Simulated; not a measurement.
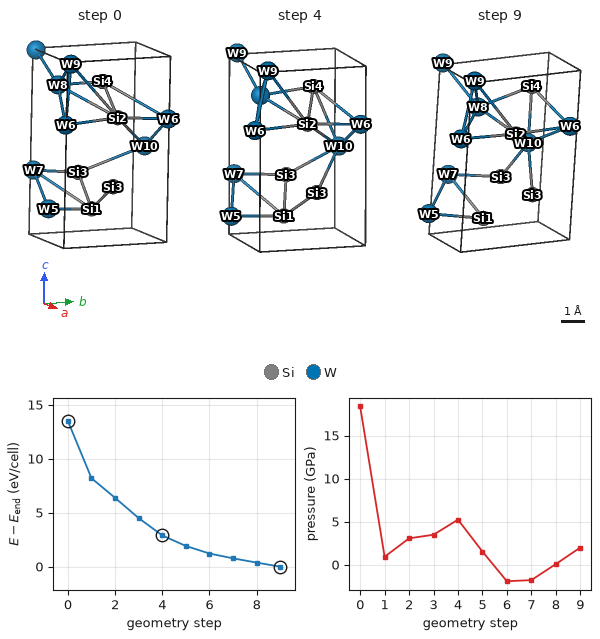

Frames of a relaxation of solid Si2W3 (a generated structure, set up in P1) (coarse preliminary run), marked on the history of the run. Style: ball-and-stick. Shown: the cell of the calculation, slightly off an axis.

Method: DFT PBE, scalar-relativistic, plane waves, PAW. (plane-wave cutoff 420 eV; k-point mesh 6 × 4 × 4; occupations gaussian; smearing width 0.2 eV; no spin polarisation; cell and atoms relaxed; force threshold 0.025 eV/Å; at most 60 steps)

Question: What happens along the run?

Answer: The run was cut off at its time limit before the relaxation converged, so the last structure is only a point on the way. The largest move relative to the cell is that of W10, 1.26 Å roughly along [1 −3 1]. Largest moves by element: W 1.26 Å, Si 1.09 Å. The drawn cell changes as follows: a 4.744 → 4.329 Å (−8.8 %), b 4.772 → 5.075 Å (+6.4 %), c 8.354 → 7.525 Å (−9.9 %), α 89.3° → 82.6°, β 86.3° → 92.2°, γ 89.7° → 90.2°; the volume changes by −13.2 %. Near-neighbour distances that change, for instance: W8–W10 5.263 → 2.927 Å, Si4–W10 3.786 → 2.519 Å, Si2–W8 3.773 → 2.518 Å, Si3–W5 3.721 → 2.492 Å. New near contacts form: Si2–W8 (3.77 → 2.52 Å), Si3–W5 (3.67 → 2.49 Å), Si3–W5 (3.72 → 2.49 Å), Si4–W10 (3.79 → 2.52 Å). Among the angles between lasting bonds that change: W6–W10–W7 169.8° → 111.9°, Si1–Si4–W8 97.5° → 145.7°, Si4–Si1–W5 100.6° → 142.5°. The space group stays P1 (No. 1). Over 9 geometry steps the energy falls by 13.496 eV per cell of the calculation. Largest force component: 11 eV/Å at the start, 0.9 eV/Å at the end. The pressure goes from 18.37 to 2.00 GPa. From step 0 to 4: Si and W atoms move most (0.74 Å), volume −8.2 %, energy −10.599 eV per cell of the calculation. From step 4 to 9: W10 moves most (0.89 Å), volume −5.5 %, energy −2.897 eV per cell of the calculation.

The PBE cell relaxation behind this (10 atoms in its input) was stopped at its time limit after 9.5 min of wall time on one thread of Intel Xeon Platinum 8259CL (Skylake/Cascade Lake), with a peak memory of 0.77 GiB. Command: `dft run input.yaml --threads 1 --pin off --max-ram 2560MiB --backend cpu --events-out ev --progress --plain --runs-dir out`. The host was shared, and the program was a development build.
